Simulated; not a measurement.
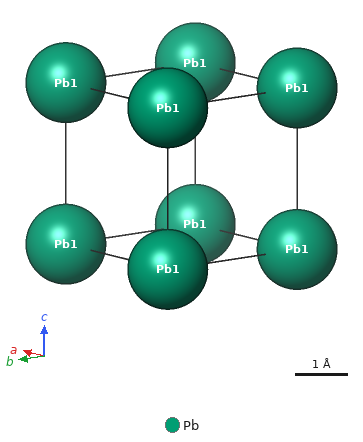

Figure 1. The input geometry of run 1 (spheres-only view of the cell of the calculation, seen at an oblique angle; atoms are numbered from 1 in the order of the input).

**Pb: a changed input and its effect**

System: Pb (1 atom in the cell).
Method of run 1: DFT, BLYP, plane waves (420 eV) with PAW, scalar-relativistic, no spin polarisation.

Text and figures count atoms from 1; the logs count them from 0 in places.

Input, run 1:
```yaml
crystal:
  lattice:
    - [3.2052249237, 0.0, 0.0]
    - [0.0, 3.2052249237, 0.0]
    - [0.0, 0.0, 3.2052249237]
  atoms:
    - { symbol: Pb, position: [0.0, 0.0, 0.0] }
hamiltonian:
  xc: blyp
  pseudopotentials:
    kind: paw
    paw:
      Pb: "pseudopotentials/Pb.paw"
basis:
  ecutwfc: 420
  fft_grid_basis: typed
kpoints:
  mp_grid: { grid: [15, 15, 15], shift: [0, 0, 0] }
magnetization:
  spin_polarized: false
scf:
  occupations: { method: fermi_dirac, width: 0.1 }
output:
  stress: true
```

Hardware: 2 threads of an Arm (aarch64) CPU, shared host.

Output, shortened to warnings, some set-up lines, iterations and results (run 1):
```
Basis set: ecut = 420 eV, 619 PW (Γ), exchange–correlation on 48×48×48 points (8 copies of the dense FFT grid, shifted against one another)
Symmetry: 48 space group operations
k-points: 120 of 3375
Initial density: superposition of atomic densities (neutral atoms: chi_scale 0, normalization atom), corrected by the library's trained network
[...]
SCF iter   1: F=—  HF=-11934.490187 eV  |F-HF|=—  |Δ(HF+E_count)|=         —  Δρ=4.96e-3  dr2=6.69e-3  ethr=1.77e-3  ⟨swp⟩=5.5  Hψ=8664  notcnv=0
SCF iter   2: F=—  HF=-11934.489026 eV  |F-HF|=—  |Δ(HF+E_count)|=   1.16e-3  Δρ=3.13e-3  dr2=3.27e-3  ethr=4.78e-5  ⟨swp⟩=1.0  Hψ=2280  notcnv=0
SCF iter   3: F=—  HF=-11934.488820 eV  |F-HF|=—  |Δ(HF+E_count)|=   2.06e-4  Δρ=3.86e-4  dr2=3.11e-5  ethr=2.34e-5  ⟨swp⟩=2.1  Hψ=1495  notcnv=0
SCF iter   4: F=—  HF=-11934.488863 eV  |F-HF|=—  |Δ(HF+E_count)|=   4.32e-5  Δρ=1.16e-4  dr2=3.75e-6  ethr=2.22e-7  ⟨swp⟩=2.4  Hψ=2086  notcnv=0
SCF iter   5: F=—  HF=-11934.488864 eV  |F-HF|=—  |Δ(HF+E_count)|=   3.48e-7  Δρ=9.04e-5  dr2=2.43e-6  ethr=2.68e-8  ⟨swp⟩=2.0  Hψ=2152  notcnv=0
SCF iter   6: F=—  HF=-11934.488863 eV  |F-HF|=—  |Δ(HF+E_count)|=   8.89e-7  Δρ=4.09e-5  dr2=5.16e-7  ethr=1.74e-8  ⟨swp⟩=2.0  Hψ=2051  notcnv=0
SCF iter   7: F=-11934.488863 eV  HF=-11934.488863 eV  |F-HF|=2.92e-8  |Δ(HF+E_count)|=   2.28e-7  Δρ=1.03e-5  dr2=3.16e-8  ethr=7.14e-10  ⟨swp⟩=3.1  Hψ=5076  notcnv=0
SCF 1 converged in 7 iterations: F = -11934.488863 eV  dr2 = 3.16e-8
SCF converged after 7 iterations
Free energy (F): -11934.488863 eV
Harris-Foulkes:  -11934.488863 eV  (|F-HF|=2.92e-8)
Internal energy: -11934.465096 eV  (E = F + TS)
E sigma→0 (E₀):  -11934.476980 eV
Entropy (-TS):   -0.023766 eV (-23.766 meV/atom)
Fermi energy:    9.986974 eV
--- Per-component energies (eV) ---
  E_band       = -48.292677
  E_kinetic    = 290.694827
  E_local      = -1112.887073  (includes V_loc(G=0)·N_el)
  E_nonlocal   = 347.111168
  E_hartree    = 444.837732
  E_xc         = -218.198955
  E_vxc        = -129.453734  (∫ρ·V_xc dr)
  E_paw        = -10436.730729  (= ΣΔE_a)
  E_vpaw       = -333.426080  (= ΣTr[D̂ρ^β])
  E_aug_tail   = 0.000049  (compensation charges beyond the density's cutoff)
  E_ewald      = -1249.177740
  E_core_change = -0.114376  (= ΣΔE_core)
  E_smearing   = -0.023766  (= −TS)
  E_closure    = -0.000000  (closes the sum)
  Σ components = -11934.488863   (vs F -11934.488863, Δ=0.00e0)
--- Stress (GPa, compression-positive) ---
        4.952803      -0.000000       0.000000
        0.000000       4.952803      -0.000000
        0.000000      -0.000000       4.952803
  P = ⅓ Tr σ = 4.9528 GPa (49.528 kbar)
```

For run 2 the input was changed thus:
```diff
-    - [3.2052249237, 0.0, 0.0]
-    - [0.0, 3.2052249237, 0.0]
-    - [0.0, 0.0, 3.2052249237]
+    - [3.4316701646, 0.0, 0.0]
+    - [0.0, 3.4316701646, 0.0]
+    - [0.0, 0.0, 3.4316701646]
```

How does run 2 compare with run 1?

With the same functional and potentials, run 2 lies 45.7 meV per atom lower. The pressure goes from 4.95 to −1.72 GPa. The volume per atom goes from 32.93 to 40.41 Å³. The SCF takes 6 iterations against 7. The plane waves at Γ go from 619 to 751.

Output, shortened to warnings, some set-up lines, iterations and results (run 2):
```
Basis set: ecut = 420 eV, 751 PW (Γ), exchange–correlation on 48×48×48 points (8 copies of the dense FFT grid, shifted against one another)
Symmetry: 48 space group operations
k-points: 120 of 3375
Initial density: superposition of atomic densities (neutral atoms: chi_scale 0, normalization atom), corrected by the library's trained network
[...]
SCF iter   1: F=—  HF=-11934.536104 eV  |F-HF|=—  |Δ(HF+E_count)|=         —  Δρ=4.73e-3  dr2=7.79e-3  ethr=1.77e-3  ⟨swp⟩=5.4  Hψ=8385  notcnv=0
SCF iter   2: F=—  HF=-11934.534720 eV  |F-HF|=—  |Δ(HF+E_count)|=   1.38e-3  Δρ=2.84e-3  dr2=3.61e-3  ethr=5.56e-5  ⟨swp⟩=1.0  Hψ=2280  notcnv=0
SCF iter   3: F=—  HF=-11934.534521 eV  |F-HF|=—  |Δ(HF+E_count)|=   1.99e-4  Δρ=3.01e-4  dr2=3.18e-5  ethr=2.58e-5  ⟨swp⟩=2.1  Hψ=1506  notcnv=0
SCF iter   4: F=—  HF=-11934.534571 eV  |F-HF|=—  |Δ(HF+E_count)|=   4.94e-5  Δρ=1.09e-4  dr2=3.41e-6  ethr=2.27e-7  ⟨swp⟩=2.5  Hψ=2182  notcnv=0
SCF iter   5: F=—  HF=-11934.534573 eV  |F-HF|=—  |Δ(HF+E_count)|=   1.99e-6  Δρ=3.15e-5  dr2=2.93e-7  ethr=2.44e-8  ⟨swp⟩=2.0  Hψ=2156  notcnv=0
SCF iter   6: F=-11934.534573 eV  HF=-11934.534573 eV  |F-HF|=1.69e-10  |Δ(HF+E_count)|=   1.28e-7  Δρ=1.45e-6  dr2=7.56e-10  ethr=7.14e-10  ⟨swp⟩=4.1  Hψ=4335  notcnv=0
SCF 1 converged in 6 iterations: F = -11934.534573 eV  dr2 = 7.56e-10
SCF converged after 6 iterations
Free energy (F): -11934.534573 eV
Harris-Foulkes:  -11934.534573 eV  (|F-HF|=1.69e-10)
Internal energy: -11934.504173 eV  (E = F + TS)
E sigma→0 (E₀):  -11934.519373 eV
Entropy (-TS):   -0.030400 eV (-30.400 meV/atom)
Fermi energy:    7.412551 eV
--- Per-component energies (eV) ---
  E_band       = -82.210160
  E_kinetic    = 288.096179
  E_local      = -1241.925395  (includes V_loc(G=0)·N_el)
  E_nonlocal   = 346.963171
  E_hartree    = 492.592989
  E_xc         = -217.250495
  E_vxc        = -128.115034  (∫ρ·V_xc dr)
  E_paw        = -10436.117906  (= ΣΔE_a)
  E_vpaw       = -332.413953  (= ΣTr[D̂ρ^β])
  E_aug_tail   = 0.000047  (compensation charges beyond the density's cutoff)
  E_ewald      = -1166.748386
  E_core_change = -0.114376  (= ΣΔE_core)
  E_smearing   = -0.030400  (= −TS)
  E_closure    = -0.000000  (closes the sum)
  Σ components = -11934.534573   (vs F -11934.534573, Δ=0.00e0)
--- Stress (GPa, compression-positive) ---
       -1.716128       0.000000       0.000000
        0.000000      -1.716128       0.000000
        0.000000       0.000000      -1.716128
  P = ⅓ Tr σ = -1.7161 GPa (-17.161 kbar)
```

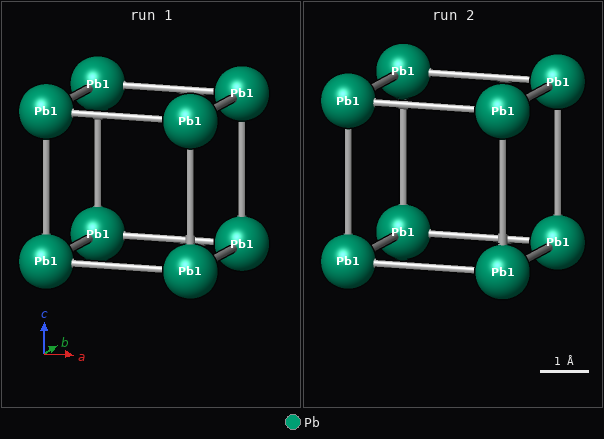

Figure 2. The two input geometries at one scale (ball-and-stick view of the cell of the calculation, seen slightly off an axis). No atom moves by more than 0.005 Å relative to the cell. The drawn cell changes as follows: a = b = c 3.205 → 3.432 Å (+7.1 %); the volume changes by +22.7 %. Among the contacts that change: Pb1–Pb1 3.205 → 3.432 Å.

The two runs side by side:

| quantity | run 1 | run 2 |
| --- | --- | --- |
| outcome | converged | converged |
| free energy per atom (eV) | −11934.4889 | −11934.5346 |
| energy per atom, smearing taken to zero (eV) | −11934.4770 | −11934.5194 |
| pressure (GPa) | 4.95 | −1.72 |
| volume per atom (Å³) | 32.93 | 40.41 |
| SCF iterations | 7 | 6 |
| irreducible k-points | 120 | 120 |
| plane waves at Γ | 619 | 751 |
| wall time (shared host) | 1.6 s | 1.6 s |

For both runs: Spin–orbit coupling is left out, which matters for Pb.
